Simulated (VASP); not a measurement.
MgZn2O3: geometry relaxation (part 1 of 4)

The run: geometry relaxation of MgZn2O3 (12 atoms in the cell). Method and program: Kohn-Sham DFT of a periodic cell, PBE, VASP PAW PBE potentials, recommended, no spin polarisation (VASP 6.6.1).

The structure was built on a prototype by a generator; it need not be a known phase.

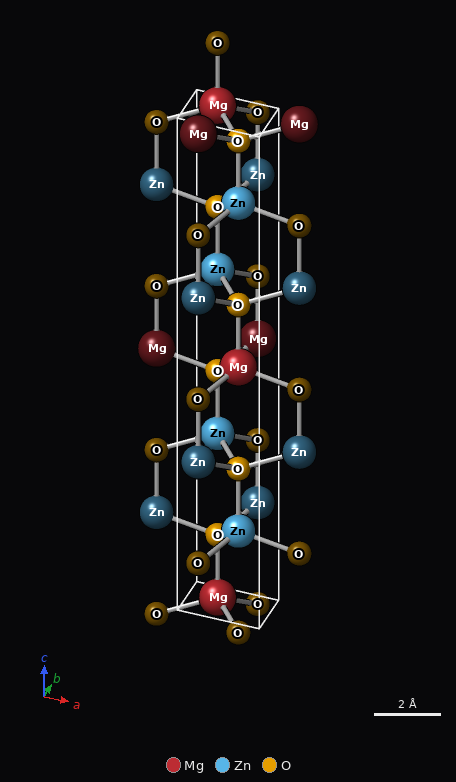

Figure 1. The input geometry (ball-and-stick view of the cell of the calculation, seen slightly off an axis; neighbours outside the cell are drawn fainter). An atom can appear more than once, as a periodic image.

## INCAR
```
SYSTEM = MgZn2O3
  ALGO = Fast
  EDIFF = 1E-4
  EDIFFG = -0.08
  ENCUT = 520
  GGA = PE
  IBRION = 2
  ISIF = 3
  ISMEAR = 0
  LASPH = .True.
  LCHARG = .False.
  LREAL = Auto
  LWAVE = .False.
  NELM = 60
  NSW = 24
  PREC = Normal
  SIGMA = 0.15
```

## KPOINTS
```
k-points
0
Gamma
  5 5 1
  0 0 0
```

## POSCAR
```
MgZn2O3
1.0
    3.2600000000      0.0000000000      0.0000000000
   -1.6300000000      2.8232428200      0.0000000000
    0.0000000000      0.0000000000     15.5000000000
Mg Zn O
2 4 6
Direct
    0.3333333300      0.6666666700      0.0000000000
    0.6666666700      0.3333333300      0.5000000000
    0.3333333300      0.6666666700      0.6666700000
    0.6666666700      0.3333333300      0.8333300000
    0.6666666700      0.3333333300      0.1666700000
    0.3333333300      0.6666666700      0.3333300000
    0.3333333300      0.6666666700      0.1270000000
    0.3333333300      0.6666666700      0.7936700000
    0.6666666700      0.3333333300      0.9603300000
    0.6666666700      0.3333333300      0.6270000000
    0.6666666700      0.3333333300      0.2936700000
    0.3333333300      0.6666666700      0.4603300000
```

Launched with:
```bash
cat potpaw_PBE.64/Mg/POTCAR potpaw_PBE.64/Zn/POTCAR potpaw_PBE.64/O/POTCAR > POTCAR
mpirun -np 1 vasp_std > vasp.out
```

## OSZICAR
```
N       E                     dE             d eps       ncg     rms          rms(c)
DAV:   1     0.100176709948E+04    0.10018E+04   -0.42275E+04   520   0.220E+03
DAV:   2     0.109435460181E+03   -0.89233E+03   -0.85519E+03   552   0.540E+02
DAV:   3    -0.599324228088E+02   -0.16937E+03   -0.16452E+03   560   0.220E+02
DAV:   4    -0.701256150494E+02   -0.10193E+02   -0.10126E+02   584   0.571E+01
DAV:   5    -0.702855589245E+02   -0.15994E+00   -0.15967E+00   620   0.769E+00    0.237E+01
RMM:   6    -0.589518105706E+02    0.11334E+02   -0.47412E+01   520   0.280E+01    0.170E+01
RMM:   7    -0.592308362396E+02   -0.27903E+00   -0.65538E+00   521   0.154E+01    0.675E+00
RMM:   8    -0.591749497832E+02    0.55886E-01   -0.12327E+00   521   0.619E+00    0.544E+00
RMM:   9    -0.591779038460E+02   -0.29541E-02   -0.49054E-01   520   0.477E+00    0.898E-01
RMM:  10    -0.591673937967E+02    0.10510E-01   -0.14627E-01   530   0.150E+00    0.478E-01
RMM:  11    -0.591689587814E+02   -0.15650E-02   -0.24947E-02   530   0.741E-01    0.199E-01
RMM:  12    -0.591702940893E+02   -0.13353E-02   -0.94604E-03   521   0.374E-01    0.141E-01
RMM:  13    -0.591700096364E+02    0.28445E-03   -0.25591E-03   458   0.195E-01    0.294E-02
RMM:  14    -0.591700658492E+02   -0.56213E-04   -0.80614E-04   407   0.100E-01
   1 F= -.59170066E+02 E0= -.59170066E+02  d E =-.591701E+02
       N       E                     dE             d eps       ncg     rms          rms(c)
DAV:   1    -0.614590968766E+02   -0.22891E+01   -0.45501E+01   660   0.854E+01    0.111E+01
RMM:   2    -0.594140593887E+02    0.20450E+01   -0.89072E+00   520   0.216E+01    0.463E+00
RMM:   3    -0.593572703606E+02    0.56789E-01   -0.14160E+00   524   0.593E+00    0.196E+00
RMM:   4    -0.592823719540E+02    0.74898E-01   -0.19039E-01   520   0.259E+00    0.148E+00
RMM:   5    -0.592726048286E+02    0.97671E-02   -0.96889E-02   520   0.160E+00    0.593E-01
RMM:   6    -0.592654168117E+02    0.71880E-02   -0.21796E-02   533   0.674E-01    0.386E-01
RMM:   7    -0.592669165808E+02   -0.14998E-02   -0.29526E-02   562   0.768E-01    0.229E-01
RMM:   8    -0.592655726771E+02    0.13439E-02   -0.37713E-03   520   0.363E-01    0.162E-01
RMM:   9    -0.592659115629E+02   -0.33889E-03   -0.59314E-03   505   0.317E-01    0.125E-01
RMM:  10    -0.592655913205E+02    0.32024E-03   -0.42888E-04   377   0.108E-01    0.761E-02
RMM:  11    -0.592655090234E+02    0.82297E-04   -0.39236E-04   375   0.946E-02
   2 F= -.59265509E+02 E0= -.59265509E+02  d E =-.954432E-01
       N       E                     dE             d eps       ncg     rms          rms(c)
DAV:   1    -0.593919301401E+02   -0.12634E+00   -0.23368E+00   680   0.182E+01    0.257E+00
RMM:   2    -0.592803952215E+02    0.11153E+00   -0.47835E-01   520   0.506E+00    0.102E+00
RMM:   3    -0.592801468557E+02    0.24837E-03   -0.98717E-02   520   0.140E+00    0.446E-01
RMM:   4    -0.592764596108E+02    0.36872E-02   -0.13960E-02   520   0.737E-01    0.335E-01
RMM:   5    -0.592762958485E+02    0.16376E-03   -0.12392E-02   520   0.548E-01    0.205E-01
RMM:   6    -0.592752326676E+02    0.10632E-02   -0.20000E-03   498   0.222E-01    0.106E-01
RMM:   7    -0.592752811674E+02   -0.48500E-04   -0.27871E-03   531   0.224E-01    0.496E-02
RMM:   8    -0.592752332721E+02    0.47895E-04   -0.19230E-04   324   0.826E-02
   3 F= -.59275233E+02 E0= -.59275233E+02  d E =-.105167E+00
       N       E                     dE             d eps       ncg     rms          rms(c)
DAV:   1    -0.592778718509E+02   -0.25907E-02   -0.58480E-02   676   0.304E+00    0.417E-01
RMM:   2    -0.592749571199E+02    0.29147E-02   -0.12778E-02   520   0.823E-01    0.166E-01
RMM:   3    -0.592749415569E+02    0.15563E-04   -0.25270E-03   502   0.225E-01    0.727E-02
RMM:   4    -0.592748391439E+02    0.10241E-03   -0.34313E-04   361   0.113E-01    0.551E-02
RMM:   5    -0.592748305061E+02    0.86378E-05   -0.28537E-04   344   0.850E-02
   4 F= -.59274831E+02 E0= -.59274831E+02  d E =-.104765E+00
       N       E                     dE             d eps       ncg     rms          rms(c)
DAV:   1    -0.592756381992E+02   -0.79906E-03   -0.13236E-02   672   0.131E+00    0.183E-01
RMM:   2    -0.592750757094E+02    0.56249E-03   -0.23883E-03   520   0.368E-01    0.710E-02
RMM:   3    -0.592750719914E+02    0.37180E-05   -0.46674E-04   373   0.953E-02
   5 F= -.59275072E+02 E0= -.59275072E+02  d E =-.105006E+00
       N       E                     dE             d eps       ncg     rms          rms(c)
DAV:   1    -0.592795027216E+02   -0.44270E-02   -0.13438E+00   532   0.627E+00    0.342E-01
RMM:   2    -0.592803827120E+02   -0.87999E-03   -0.31481E-02   520   0.980E-01    0.132E-01
RMM:   3    -0.592804591806E+02   -0.76469E-04   -0.35878E-03   520   0.360E-01    0.792E-02
RMM:   4    -0.592803818271E+02    0.77353E-04   -0.60585E-04   462   0.175E-01
   6 F= -.59280382E+02 E0= -.59280382E+02  d E =-.530984E-02
       N       E                     dE             d eps       ncg     rms          rms(c)
DAV:   1    -0.592818564018E+02   -0.13972E-02   -0.10643E+00   536   0.560E+00    0.313E-01
RMM:   2    -0.592824101407E+02   -0.55374E-03   -0.25232E-02   520   0.865E-01    0.114E-01
RMM:   3    -0.592824736267E+02   -0.63486E-04   -0.27693E-03   519   0.310E-01    0.690E-02
RMM:   4    -0.592824138807E+02    0.59746E-04   -0.45898E-04   402   0.150E-01
   7 F= -.59282414E+02 E0= -.59282414E+02  d E =-.734189E-02
```

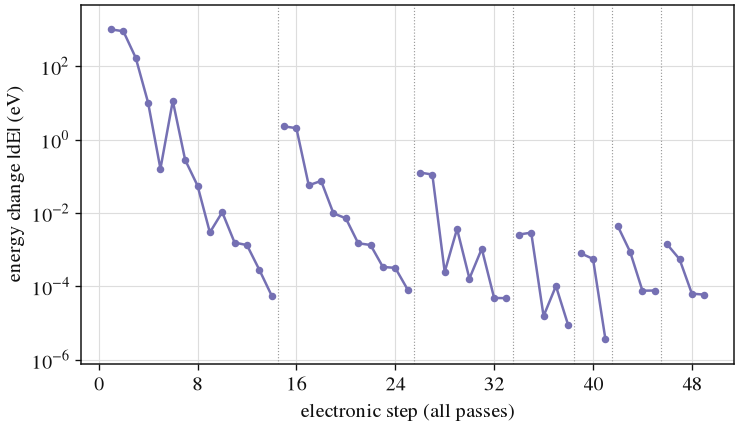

Figure 2. Convergence of the self-consistent field: energy change |dE| against the electronic step. Each stretch between dotted lines is the SCF of one geometry step of a relaxation. The 7 ionic steps take 3 to 14 electronic steps each. The density is held fixed in the first few steps, and dE rises again when its update begins.

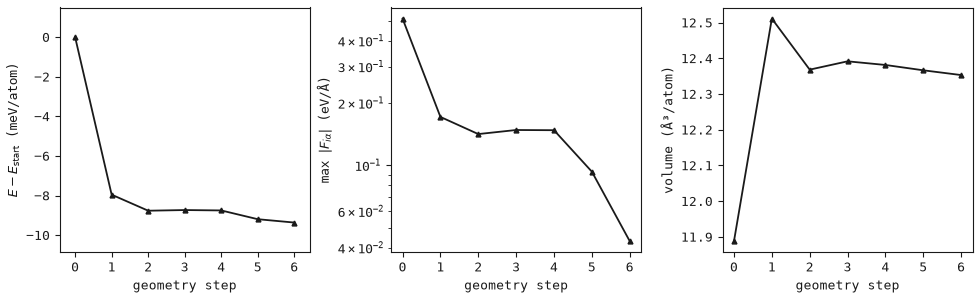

Figure 3. Progress of the relaxation, step by step (steps are counted from 0).

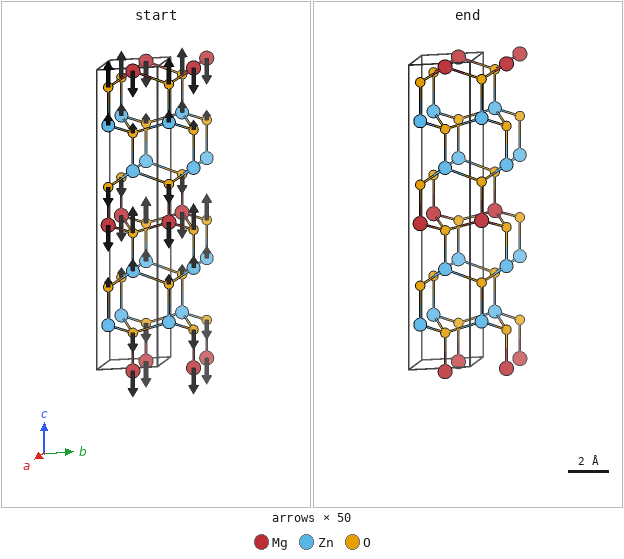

Figure 4. Before (left) and after (right) the relaxation, at one scale (ball-and-stick view of the cell of the calculation, repeated 2 × 2 × 1, seen slightly off an axis). The black arrows give the displacements (without the part carried along by the change of the cell), magnified 50 times. The largest moves relative to the cell, 0.028 Å, are those of Mg1, Mg2, O9 and O12. By element the largest moves are O 0.028 Å, Mg 0.028 Å, Zn 0.013 Å. Cell: a = b 3.260 → 3.297 Å (+1.1 %), c 15.500 → 15.747 Å (+1.6 %). Volume +3.9 %. Among the contacts that change: Zn3–O8 1.969 → 2.013 Å, Mg1–O7 1.969 → 2.006 Å, Zn3–O10 1.980 → 2.009 Å, Zn4–O8 1.980 → 2.004 Å. The space group stays P6_3mc (No. 186). The energy falls by 9.4 meV per atom in 6 geometry steps. The largest force component goes from 0.51 to 0.043 eV/Å. (Atoms are counted from 1 in the order of the input.)

## Parts of OUTCAR
```
SYSTEM = MgZn2O3
   EDIFF = 1E-4
   EDIFFG = -0.08
   ENCUT = 520
   GGA = PE
   IBRION = 2
   ISIF = 3
   ISMEAR = 0
   LASPH = .True.
   LREAL = Auto
   NELM = 60
   NSW = 24
   PREC = Normal

 ion  position               nearest neighbor table
   1  0.333  0.667  0.000-   7 1.97   9 1.98   9 1.98   9 1.98   5 3.20   4 3.20   4 3.20   5 3.20
                             5 3.20   4 3.20
   2  0.667  0.333  0.500-  10 1.97  12 1.98  12 1.98  12 1.98   3 3.20   6 3.20   6 3.20   3 3.20
                             6 3.20   3 3.20
   3  0.333  0.667  0.667-   8 1.97  10 1.98  10 1.98  10 1.98   2 3.20   2 3.20   2 3.20
   4  0.667  0.333  0.833-   9 1.97   8 1.98   8 1.98   8 1.98   1 3.20   1 3.20   1 3.20
   5  0.667  0.333  0.167-  11 1.97   7 1.98   7 1.98   7 1.98   1 3.20   1 3.20   1 3.20
   6  0.333  0.667  0.333-  12 1.97  11 1.98  11 1.98  11 1.98   2 3.20   2 3.20   2 3.20
   7  0.333  0.667  0.127-   1 1.97   5 1.98   5 1.98   5 1.98
   8  0.333  0.667  0.794-   3 1.97   4 1.98   4 1.98   4 1.98
   9  0.667  0.333  0.960-   4 1.97   1 1.98   1 1.98   1 1.98
  10  0.667  0.333  0.627-   2 1.97   3 1.98   3 1.98   3 1.98
  11  0.667  0.333  0.294-   5 1.97   6 1.98   6 1.98   6 1.98
  12  0.333  0.667  0.460-   6 1.97   2 1.98   2 1.98   2 1.98

  LATTYP: Found a hexagonal cell.
 ALAT       =     3.2600000000
 C/A-ratio  =     4.7546012270

  Lattice vectors:

 A1 = (   3.2600000000,   0.0000000000,   0.0000000000)
 A2 = (  -1.6300000000,   2.8232428200,   0.0000000000)
 A3 = (   0.0000000000,   0.0000000000,  15.5000000000)

Analysis of symmetry for initial positions (statically):
=====================================================================
 Subroutine PRICEL returns:
 Original cell was already a primitive cell.

 Routine SETGRP: Setting up the symmetry group for a
 hexagonal supercell.

 Subroutine GETGRP returns: Found 12 space group operations
 (whereof  6 operations were pure point group operations)
 out of a pool of 24 trial point group operations.

The static configuration has the point symmetry C_3v.
 The point group associated with its full space group is C_6v.

Analysis of symmetry for dynamics (positions and initial velocities):
=====================================================================
 Subroutine PRICEL returns:
 Original cell was already a primitive cell.

 Routine SETGRP: Setting up the symmetry group for a
 hexagonal supercell.

 Subroutine GETGRP returns: Found 12 space group operations
 (whereof  6 operations were pure point group operations)
 out of a pool of 24 trial point group operations.

The dynamic configuration has the point symmetry C_3v.
 The point group associated with its full space group is C_6v.

 Subroutine INISYM returns: Found 12 space group operations
 (whereof  6 operations are pure point group operations),
 and found     1 'primitive' translations

----------------------------------------------------------------------------------------

                                     Primitive cell

  volume of cell :     142.6585

  direct lattice vectors                    reciprocal lattice vectors
     3.260000000  0.000000000  0.000000000     0.306748466  0.177101309  0.000000000
    -1.630000000  2.823242820  0.000000000     0.000000000  0.354202619  0.000000000
     0.000000000  0.000000000 15.500000000     0.000000000  0.000000000  0.064516129

  length of vectors
     3.260000000  3.260000003 15.500000000     0.354202619  0.354202619  0.064516129

  position of ions in fractional coordinates (direct lattice)
     0.333333330  0.666666670  0.000000000
     0.666666670  0.333333330  0.500000000
     0.333333330  0.666666670  0.666670000
     0.666666670  0.333333330  0.833330000
     0.666666670  0.333333330  0.166670000
     0.333333330  0.666666670  0.333330000
     0.333333330  0.666666670  0.127000000
     0.333333330  0.666666670  0.793670000
     0.666666670  0.333333330  0.960330000
     0.666666670  0.333333330  0.627000000
     0.666666670  0.333333330  0.293670000
     0.333333330  0.666666670  0.460330000

  ion indices of the primitive-cell ions
   primitive index   ion index
                 1           1
                 2           2
                 3           3
                 4           4
                 5           5
                 6           6
                 7           7
                 8           8
                 9           9
                10          10
                11          11
                12          12

----------------------------------------------------------------------------------------

 KPOINTS: k-points

Automatic generation of k-mesh.
 Grid dimensions read from file:
 generate k-points for:    5    5    1

 Generating k-lattice:

  Cartesian coordinates                     Fractional coordinates (reciprocal lattice)
     0.061349693  0.035420262  0.000000000     0.200000000  0.000000000  0.000000000
     0.000000000  0.070840524  0.000000000     0.000000000  0.200000000  0.000000000
     0.000000000  0.000000000  0.064516129     0.000000000  0.000000000  1.000000000

  Length of vectors
     0.070840524  0.070840524  0.064516129

  Shift w.r.t. Gamma in fractional coordinates (k-lattice)
     0.000000000  0.000000000  0.000000000

 Subroutine IBZKPT returns following result:
 ===========================================

 Found      5 irreducible k-points:

 Following reciprocal coordinates:
            Coordinates               Weight
  0.000000  0.000000  0.000000      1.000000
  0.200000  0.000000  0.000000      6.000000
  0.400000 -0.000000  0.000000      6.000000
  0.200000  0.200000  0.000000      6.000000
  0.400000  0.200000  0.000000      6.000000
   k-points           NKPTS =      5   k-points in BZ     NKDIM =      5   number of bands    NBANDS=     52
   number of dos      NEDOS =    301   number of ions     NIONS =     12
   total plane-waves  NPLWV =  29160
   dimension x,y,z NGX =    18 NGY =   18 NGZ =   90
   dimension x,y,z NGXF=    36 NGYF=   36 NGZF=  180
   ions per type =               2   4   6
   NGX,Y,Z   is equivalent  to a cutoff of   9.18,  9.18,  9.65 a.u.
   NGXF,Y,Z  is equivalent  to a cutoff of  18.36, 18.36, 19.31 a.u.
 SYSTEM =  MgZn2O3
   PREC   = normal    normal or accurate (medium, high low for compatibility)
   ISTART =      0    job   : 0-new  1-cont  2-samecut
   ICHARG =      2    charge: 1-file 2-atom 10-const
   ISPIN  =      1    spin polarized calculation?
   LNONCOLLINEAR =      F non collinear calculations
   LSORBIT =      F    spin-orbit coupling
   LASPH  =      T    aspherical Exc in radial PAW
   ENCUT  =  520.0 eV  38.22 Ry    6.18 a.u.   6.06  6.06 28.82*2*pi/ulx,y,z
   NELM   =     60;   NELMIN=  2; NELMDL= -5     # of ELM steps
   EDIFF  = 0.1E-03   stopping-criterion for ELM
   LREAL  =      T    real-space projection
   EDIFFG = -.8E-01   stopping-criterion for IOM
   NSW    =     24    number of steps for IOM
   IBRION =      2    ionic relax: 0-MD 1-quasi-New 2-CG
   NFREE  =      1    steps in history (QN), initial steepest desc. (CG)
   ISIF   =      3    stress and relaxation
   ISYM   =      2    0-nonsym 1-usesym 2-fastsym
   POTIM  = 0.5000    time-step for ionic-motion
   TEBEG  =    0.0;   TEEND  =   0.0 temperature during run
   PSTRESS=    0.0 pullay stress
   NELECT =      88.0000    total number of electrons
   NUPDOWN=      -1.0000    fix difference up-down
   EMIN   =  10.00;   EMAX   =-10.00  energy-range for DOS
   EFERMI =   0.00;   METHOD = LEGACY
   ISMEAR =     0;   SIGMA  =   0.15  broadening in eV -4-tet -1-fermi 0-gaus
   EFERMI_NEDOS =   21; number of points for ismear=-14 and -15
   IALGO  =     68    algorithm
   IMIX   =      4    mixing-type and parameters
     AMIX     =   0.40;   BMIX     =  1.00
     AMIX_MAG =   1.60;   BMIX_MAG =  1.00
  volume/ion in A,a.u.               =      11.89        80.23
  Fermi-wavevector in a.u.,A,eV,Ry     =   1.393595  2.633512 26.423966  1.942107
  Thomas-Fermi vector in A             =   2.517226
   LORBIT       =      0    0 simple, 1 ext, 2 COOP (PROOUT), +10 PAW based schemes
   GGA     = PE    functional components
   LHFCALC =     F    Hartree Fock is set to
   AEXX    =    0.0000 exact exchange contribution
   IVDW    =     0    specifies the selected vdW correction
   LEPSILON=     F    determine dielectric tensor
   LRPA    =     F    only Hartree local field effects (RPA)
 conjugate gradient relaxation of ions
 non-spin polarized calculation
 RMM-DIIS sequential band-by-band and
 Gauss-broadening in eV      SIGMA  =   0.15
  energy-cutoff  :      520.00
  volume of cell :      142.66
 maximum number of plane-waves:      3858
   NGX = 13   NGY = 13   NGZ = 57

--------------------------------------- Ionic step        1  -------------------------------------------

 number of electron      88.0000533 magnetization

 Free energy of the ion-electron system (eV)
  ---------------------------------------------------
  ext. energy  EPLUGINS =         0.00000000
  ---------------------------------------------------
  free energy    TOTEN  =       -59.17006585 eV

  energy without entropy =      -59.17006585  energy(sigma->0) =      -59.17006585
```

The PBE cell relaxation behind this (12 atoms in its input) took 62 s of wall time on one MPI rank of Intel Xeon 6975P-C (Granite Rapids). The host was shared, so the time is rough.
